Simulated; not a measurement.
## Run report: B32N33, single-point calculation (part 2 of 2)

Continued. System: B32N33 (defect cell, 65 atoms in the cell). Method: DFT, HSE06, PAW, plane waves; cutoff 420 eV, 1×1×1 k-mesh, Fermi–Dirac smearing of 0.01 eV.

## Output, continued
```
  atom  48  N     -0.00835418    -0.01445306    -0.02432478
  atom  49  N     -0.01966641     0.31524813    -0.03193509
  atom  50  N     -0.00201081    -0.00300142    -0.00816161
  atom  51  N      0.00711756    -0.32486803    -0.01777311
  atom  52  N     -0.00800306    -0.00882218    -0.00781937
  atom  53  N      0.00632512    -0.00783448    -0.01960753
  atom  54  N     -0.01002498     0.00954152    -0.00184720
  atom  55  N     -0.01625387    -0.00704136    -0.00272450
  atom  56  N      0.00705777    -0.02645243    -0.01167214
  atom  57  N      0.31894891    -0.03149226    -0.02595549
  atom  58  N      0.00325067    -0.00935035    -0.01188004
  atom  59  N      0.00109105    -0.00157747    -0.01826447
  atom  60  N      0.01791646    -0.01660310     0.00011375
  atom  61  N     -0.31332594     0.00570143    -0.01630136
  atom  62  N     -0.00384461    -0.01444433    -0.00403845
  atom  63  N      0.00038404    -0.02325207    -0.00041205
  atom  64  N     -0.01965155     0.00113285    -0.01180691
  atom  65  N     -0.01299292    -0.01179708    -0.01514466
  max |Σ_I F_I| component: 3.07e-5 eV/Å
--- Band table (eV) ---
  k-point 0 ↑: bands = ["-12.3606", "-10.9104", "-10.2139", "-10.2135", "-9.6061", "-9.2021", "-9.2020", "-8.6222", "-8.3530", "-8.2146", "-8.2142", "-7.6187", "-7.5357", "-7.5352", "-7.4032", "-7.4021", "-7.3689", "-7.0135", "-7.0132", "-6.9380", "-6.3573", "-6.2481", "-6.2478", "-6.0877", "-5.9749", "-5.9748", "-5.7022", "-5.6855", "-5.6852", "-5.6826", "-5.6391", "-5.6387", "-4.6291", "-0.5414", "-0.4654", "-0.4646", "-0.1089", "-0.1056", "0.4324", "0.7161",
      "0.7228", "0.7237", "1.1976", "1.3146", "1.3228", "1.3235", "1.4272", "1.4278", "1.4371", "1.5401", "1.5403", "1.5786", "1.6642", "1.6652", "2.5875", "2.5891", "2.7376", "3.1843", "3.2724", "3.3047", "3.3055", "3.3843", "3.3852", "3.4130", "3.6088", "3.6093", "3.7130", "3.8593", "3.8600", "4.1364", "4.3003", "4.3008", "4.5298", "4.9285", "4.9293", "5.1510", "5.1936", "5.1937", "5.2168", "5.2736",
      "5.2742", "5.3550", "5.4944", "5.4959", "5.5674", "5.5683", "5.6442", "5.7119", "5.9891", "5.9902", "6.2533", "6.2766", "6.2783", "6.4412", "6.4440", "6.6647", "6.8706", "6.8717", "6.9733", "7.0856", "7.0866", "7.1748", "7.1846", "7.2945", "7.2952", "7.3724", "7.3728", "7.4010", "7.4276", "7.4877", "7.4881", "7.7908", "7.7920", "7.9077", "8.3656", "8.3662", "8.4144", "8.5217", "8.7047", "8.7085",
      "8.8589", "9.0960", "9.0968", "9.1512", "9.2481", "9.2498", "9.3199", "10.1727", "10.1766", "11.4137", "11.6915", "11.6941", "17.6307", "17.6310", "18.3140", "19.0870", "19.0885", "19.3417", "20.2810", "20.2855", "20.3411", "20.4066", "20.4073", "20.5379", "20.7169", "20.7171", "20.8348", "20.9035", "20.9039", "21.2061", "21.3639", "21.3659", "21.5323", "21.5622", "21.6493", "21.6500", "21.8793", "21.8801", "22.0546", "22.1116",
      "22.1233", "22.1249", "22.2016", "22.2024", "22.4620", "22.8702", "22.8723", "22.8787", "23.1054", "23.1073", "23.1962", "23.3007", "23.3048", "23.3069", "23.4592", "23.4596", "23.5920", "23.6059", "23.6073", "23.6948", "23.8134", "23.8150", "23.8579", "23.9459", "23.9476", "23.9909", "24.0200", "24.0207", "24.2583", "24.2692", "24.3590", "24.3598", "24.4084", "24.4868", "24.4872", "24.6274", "25.0223"]
  k-point 0 ↓: bands = ["-11.4790", "-10.5936", "-10.1377", "-10.1374", "-9.4175", "-9.1295", "-9.1294", "-8.4293", "-8.1923", "-8.1327", "-8.1326", "-7.4999", "-7.3483", "-7.3311", "-7.3305", "-7.3069", "-7.3066", "-6.9237", "-6.9234", "-6.8621", "-6.1843", "-6.1780", "-6.1777", "-5.9588", "-5.8613", "-5.8612", "-5.6600", "-5.5990", "-5.5875", "-5.5868", "-5.4973", "-5.4971", "-3.7116", "-0.4304", "-0.4297", "-0.1936", "0.4152", "0.4164", "0.7367", "0.8537",
      "0.9724", "0.9742", "1.3016", "1.3408", "1.3778", "1.3784", "1.4536", "1.4541", "1.4754", "1.6122", "1.6248", "1.6253", "1.7279", "1.7293", "2.9548", "2.9570", "3.0131", "3.3358", "3.3712", "3.3718", "3.4029", "3.4651", "3.4663", "3.6308", "3.6696", "3.6700", "3.8208", "3.9738", "3.9748", "4.2439", "4.3758", "4.3763", "4.7507", "5.1122", "5.1133", "5.1984", "5.2713", "5.2717", "5.3116", "5.3368",
      "5.3373", "5.3972", "5.5673", "5.5690", "5.6248", "5.6258", "5.7003", "5.8205", "6.0962", "6.0973", "6.3378", "6.3615", "6.3631", "6.6061", "6.6078", "6.7210", "7.1571", "7.1583", "7.1743", "7.2096", "7.2110", "7.2152", "7.3086", "7.3510", "7.3515", "7.3986", "7.3990", "7.4625", "7.4880", "7.6406", "7.6411", "7.8762", "7.8774", "7.9898", "8.4776", "8.4784", "8.5820", "8.6586", "8.7862", "8.7899",
      "9.1609", "9.1877", "9.1882", "9.3877", "9.4470", "9.4487", "10.0884", "10.2840", "10.2880", "14.4100", "14.4317", "14.4426", "17.6675", "17.6678", "18.4300", "19.1715", "19.1726", "19.3982", "20.3338", "20.3376", "20.3751", "20.4596", "20.4598", "20.6110", "20.7559", "20.7561", "20.8815", "20.9676", "20.9681", "21.2842", "21.4451", "21.4474", "21.5516", "21.6289", "21.7021", "21.7026", "21.9116", "21.9122", "22.1182", "22.1773",
      "22.1789", "22.2012", "22.2620", "22.2627", "22.5556", "22.9081", "22.9103", "22.9378", "23.1330", "23.1351", "23.2056", "23.3541", "23.3566", "23.3667", "23.5023", "23.5029", "23.6469", "23.6482", "23.6639", "23.7119", "23.8435", "23.8450", "23.8949", "23.9669", "23.9682", "24.0341", "24.0587", "24.0595", "24.2648", "24.3381", "24.4051", "24.4057", "24.5113", "24.5245", "24.5248", "24.6475", "25.0895"]
--- Löwdin populations: 65 sites ---
  site symbol       q [e]    m [muB]
     0      B      2.6630    -0.0004
     1      B      2.6655    -0.0001
     2      B      2.6655    -0.0001
     3      B      2.6719    -0.0004
     4      B      2.6654    -0.0001
     5      B      2.6720    -0.0004
     6      B      2.6720    -0.0005
     7      B      2.6535    -0.0431
     8      B      2.6706    -0.0028
     9      B      2.6549    -0.0483
    10      B      2.6644    -0.0000
    11      B      2.6704    -0.0017
    12      B      2.6643    -0.0000
    13      B      2.6704    -0.0017
    14      B      2.6633    -0.0005
    15      B      2.6655     0.0006
    16      B      2.6703    -0.0028
    17      B      2.6646    -0.0000
    18      B      2.6551    -0.0487
    19      B      2.6701    -0.0017
    20      B      2.6645    -0.0000
    21      B      2.6632    -0.0005
    22      B      2.6702    -0.0017
    23      B      2.6657     0.0007
    24      B      2.6704    -0.0028
    25      B      2.6646     0.0000
    26      B      2.6645    -0.0000
    27      B      2.6632    -0.0005
    28      B      2.6549    -0.0488
    29      B      2.6701    -0.0017
    30      B      2.6702    -0.0018
    31      B      2.6657     0.0007
    32      N      5.3151     0.0120
    33      N      5.3117     0.0503
    34      N      5.3116     0.0508
    35      N      5.3154     0.0137
    36      N      5.3115     0.0507
    37      N      5.3154     0.0136
    38      N      5.3154     0.0137
    39      N      5.3127     0.0421
    40      N      5.2765     0.2436
    41      N      5.2798     0.2157
    42      N      5.3032     0.0102
    43      N      5.3031     0.0114
    44      N      5.3032     0.0103
    45      N      5.3030     0.0114
    46      N      5.3057     0.0016
    47      N      5.3056     0.0018
    48      N      5.2768     0.2408
    49      N      5.3033     0.0103
    50      N      5.2796     0.2181
    51      N      5.3030     0.0113
    52      N      5.3033     0.0104
    53      N      5.3056     0.0016
    54      N      5.3030     0.0113
    55      N      5.3057     0.0018
    56      N      5.2769     0.2408
    57      N      5.3032     0.0104
    58      N      5.3033     0.0104
    59      N      5.3056     0.0016
    60      N      5.2795     0.2182
    61      N      5.3030     0.0113
    62      N      5.3030     0.0113
    63      N      5.3057     0.0018
    64      N      5.0241     1.4098
  spilling = 0.003935 (of n_electrons = 261.000000)
```

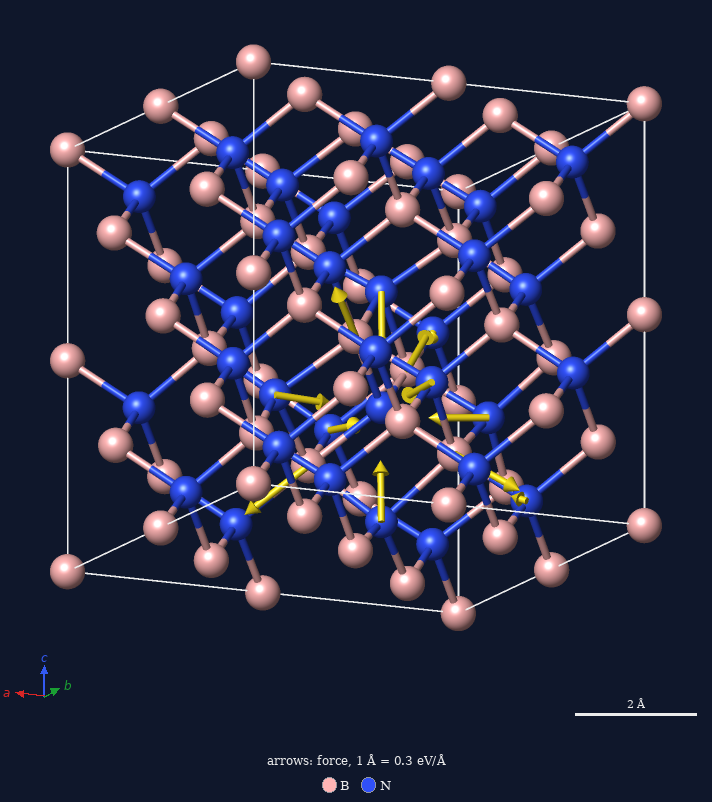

**Figure 1.** Forces on the atoms as yellow arrows (ball-and-stick view of the cell of the calculation, seen at an oblique angle); the smallest are left out. The largest act on B19 (0.42 eV/Å); B10 (0.41 eV/Å); B29 (0.41 eV/Å); B8 (0.35 eV/Å), among others. Atoms are counted from 1 in the order of the input and aren't labelled in the picture. 

This output came from the following input.

## Input file
```yaml
crystal:
  lattice:
    - [7.211591, 0.000000, 0.000000]
    - [0.000000, 7.211591, 0.000000]
    - [0.000000, 0.000000, 7.211591]
  atoms:
    - { symbol: B, position: [0.000193, 0.999824, 0.999369] }
    - { symbol: B, position: [0.999592, 0.999229, 0.499502] }
    - { symbol: B, position: [0.999590, 0.499899, 0.998810] }
    - { symbol: B, position: [0.994627, 0.502127, 0.501678] }
    - { symbol: B, position: [0.500259, 0.999240, 0.998813] }
    - { symbol: B, position: [0.502507, 0.994256, 0.501704] }
    - { symbol: B, position: [0.502527, 0.502182, 0.993757] }
    - { symbol: B, position: [0.502185, 0.501980, 0.501582], spin: 0.091 }
    - { symbol: B, position: [0.248520, 0.248162, 0.994318] }
    - { symbol: B, position: [0.249036, 0.248628, 0.501360], spin: 0.091 }
    - { symbol: B, position: [0.250479, 0.750808, 0.998768] }
    - { symbol: B, position: [0.248445, 0.755032, 0.501421] }
    - { symbol: B, position: [0.751167, 0.250112, 0.998753] }
    - { symbol: B, position: [0.755382, 0.248102, 0.501408] }
    - { symbol: B, position: [0.750668, 0.750313, 0.999291] }
    - { symbol: B, position: [0.751204, 0.750826, 0.499459] }
    - { symbol: B, position: [0.248584, 0.994776, 0.247764] }
    - { symbol: B, position: [0.250431, 0.999219, 0.750359] }
    - { symbol: B, position: [0.248986, 0.501833, 0.248138], spin: 0.091 }
    - { symbol: B, position: [0.248489, 0.501830, 0.754568] }
    - { symbol: B, position: [0.751130, 0.999209, 0.249659] }
    - { symbol: B, position: [0.750702, 0.999722, 0.749888] }
    - { symbol: B, position: [0.755427, 0.501822, 0.247680] }
    - { symbol: B, position: [0.751163, 0.499899, 0.750378] }
    - { symbol: B, position: [0.995159, 0.248181, 0.247739] }
    - { symbol: B, position: [0.999567, 0.250063, 0.750353] }
    - { symbol: B, position: [0.999570, 0.750766, 0.249670] }
    - { symbol: B, position: [0.000080, 0.750343, 0.749881] }
    - { symbol: B, position: [0.502361, 0.248630, 0.248293], spin: 0.091 }
    - { symbol: B, position: [0.502174, 0.248170, 0.754538] }
    - { symbol: B, position: [0.502201, 0.755045, 0.247685] }
    - { symbol: B, position: [0.500260, 0.750802, 0.750384] }
    - { symbol: N, position: [0.125820, 0.125477, 0.125010] }
    - { symbol: N, position: [0.123816, 0.123497, 0.626976] }
    - { symbol: N, position: [0.123792, 0.627422, 0.123057] }
    - { symbol: N, position: [0.125393, 0.625492, 0.625019] }
    - { symbol: N, position: [0.627714, 0.123481, 0.123063] }
    - { symbol: N, position: [0.625801, 0.125079, 0.625002] }
    - { symbol: N, position: [0.625817, 0.625484, 0.124613] }
    - { symbol: N, position: [0.627445, 0.627105, 0.626690] }
    - { symbol: N, position: [0.375911, 0.375716, 0.101229], spin: 0.091 }
    - { symbol: N, position: [0.376067, 0.375763, 0.646624], spin: 0.091 }
    - { symbol: N, position: [0.375745, 0.875272, 0.121950] }
    - { symbol: N, position: [0.375648, 0.875140, 0.627918] }
    - { symbol: N, position: [0.875607, 0.375419, 0.121936] }
    - { symbol: N, position: [0.875458, 0.375329, 0.627901] }
    - { symbol: N, position: [0.875706, 0.875393, 0.124435] }
    - { symbol: N, position: [0.875682, 0.875357, 0.625328] }
    - { symbol: N, position: [0.375959, 0.101837, 0.375304], spin: 0.091 }
    - { symbol: N, position: [0.375703, 0.122387, 0.874787] }
    - { symbol: N, position: [0.376022, 0.647229, 0.375349], spin: 0.091 }
    - { symbol: N, position: [0.375696, 0.628367, 0.874671] }
    - { symbol: N, position: [0.875556, 0.122382, 0.374968] }
    - { symbol: N, position: [0.875750, 0.124883, 0.874945] }
    - { symbol: N, position: [0.875511, 0.628336, 0.374891] }
    - { symbol: N, position: [0.875631, 0.625772, 0.874906] }
    - { symbol: N, position: [0.102193, 0.375643, 0.375209], spin: 0.091 }
    - { symbol: N, position: [0.122689, 0.375378, 0.874797] }
    - { symbol: N, position: [0.122700, 0.875232, 0.374971] }
    - { symbol: N, position: [0.125206, 0.875429, 0.874938] }
    - { symbol: N, position: [0.647546, 0.375673, 0.375324], spin: 0.091 }
    - { symbol: N, position: [0.628683, 0.375371, 0.874660] }
    - { symbol: N, position: [0.628673, 0.875181, 0.374885] }
    - { symbol: N, position: [0.626093, 0.875312, 0.874912] }
    - { symbol: N, position: [0.373562, 0.373180, 0.372405], spin: 0.091 }
  symmetry: { detect: false }
kpoints:
  mp_grid: { grid: [1, 1, 1], shift: [0.25, 0.25, 0.25] }
hamiltonian:
  xc: hse06
magnetization:
  spin_polarized: true
scf:
  occupations: { method: fermi_dirac, width: 0.01 }
output:
  forces: true
  eigenvalues: true
  populations: true
  eigenstates: { kpoints: [[0.25, 0.25, 0.25]], e_range: [-6.0, 6.0], localisation: true }
  write_density: true
  write_potential: true
  elf: true
  volumetric_format: npy
```

Run as:
```bash
dft run in.yaml --threads 8 --pin off --max-ram 15200MiB --runs-dir r --events-out ev --progress --plain
```

## Key numbers

```tsv
quantity	value
outcome	converged
electrons treated	261
free energy	−17725.8352 eV
Fermi energy	13.054 eV
net moment of the cell	3.00 μB
largest force (length of the vector)	0.421 eV/Å
hardware	8 threads of Intel Xeon @ 2.50GHz, 16 GiB of memory available, shared host
wall time	1.9 min (CPU time 12 min)
peak memory	1.8 GiB
```

## Notes

The program warns: no lower state was ruled out. The k-point mesh may be coarse for a cell of this size, so the results may not be converged.
